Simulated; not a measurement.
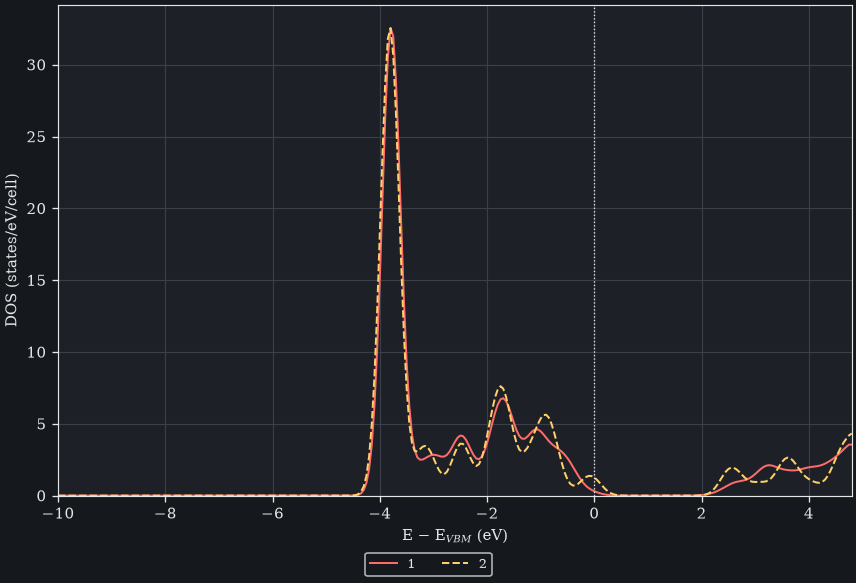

Densities of states of two runs on KLuS₂, space group P1 (No. 1), 4 atoms in the cell, each from its own valence-band top, built from the levels of each run's k mesh with Gaussians 0.4 eV wide, which blur the band edges.

Base run: DFT with PBE, PAW plane waves, spin-polarised, 5×6×3 k mesh, 420 eV cutoff, Gaussian smearing of 0.015 eV.

The second run changes scf.mixing.algorithm from the default to msr1, scf.mixing.beta from the default to 0.2, scf.mixing.ndim from the default to 4 and kpoints.mp_grid.grid from [5, 6, 3] to [2, 3, 2].

Which curve is the changed run?

Curve 2. The base run has a gap of 2.20 eV on its mesh; the changed run has a gap of 2.47 eV on its mesh. The coarser mesh has fewer levels, so its curve breaks up into taller, sparser peaks. The free energy rises by 45 meV an atom. The changed setting is too loose to trust, so the base run is the one to use.

On the base run: The atoms aren't at rest in this cell (largest force 1.0 eV/Å), so the relaxed material can differ. The run started without moments. Spin-orbit coupling is left out, which matters for Lu.

Timing: of two timed runs behind this (inputs of 4 atoms), the shorter took 2.9 s of wall time and the longer 13 s, on one thread of Intel Xeon 6975P-C (Granite Rapids). Launch command: `dft run input.yaml --threads 1 --pin off --max-ram 2560MiB --backend cpu --events-out ev --progress --plain --runs-dir out`. The hosts were shared with other jobs. The program was a development build.
